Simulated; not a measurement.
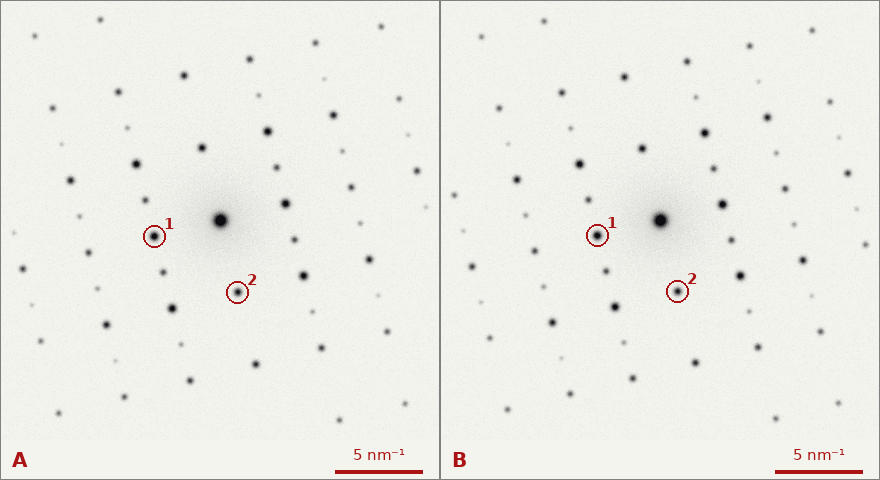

Kinematic electron diffraction patterns (200 kV, B = 0.5 Å², same scale) along [101] of the run's own cell, for the start and the end of one relaxation of WO2 with DFT, PAW plane waves, pbe+U. k mesh 5×5×8. The start is a generated model structure, and the relaxation ends in the nearest stationary point of its symmetry, not necessarily the ground state. Spot 1 is -1 0 1 and spot 2 is 0 -2 0 in both.

Start structure:

```
W O
1.0
     4.64431    0.00000    0.00000
     0.00000    4.64431    0.00000
     0.00000    0.00000    3.05295
W O
2 4
Direct
  0.00000 0.00000 0.00000
  0.50000 0.50000 0.50000
  0.30400 0.30400 0.00000
  0.69600 0.69600 0.00000
  0.80400 0.19600 0.50000
  0.19600 0.80400 0.50000
```

### Which pattern belongs to the start structure, and which to the relaxed one?

A is the start: its cell gives d(1) = 2.551 Å, d(2) = 2.322 Å and an angle of 90.0°. B is the relaxed structure, with d(1) = 2.677 Å (+4.9 %), d(2) = 2.347 Å (+1.1 %) and 90.0°.

### What did the relaxation do to the structure and the energy?

The volume changed by +9.0 % to 11.96 Å³ an atom; the fractional coordinates hardly changed; the space group stayed P4_2/mnm (No. 136); the free energy fell by 110 meV an atom. Relaxed cell: a = 4.693 Å, b = 4.693 Å, c = 3.258 Å, α = 90.00°, β = 90.00°, γ = 90.00°.

Cost: the run behind this (6 atoms in its input) took 89 s on 2 threads (processor not recorded). The command was `dft run input.yaml --threads 2 --pin off --max-ram 4096MiB --backend cpu --events-out ev --progress --plain --runs-dir out`. The program was a development build.
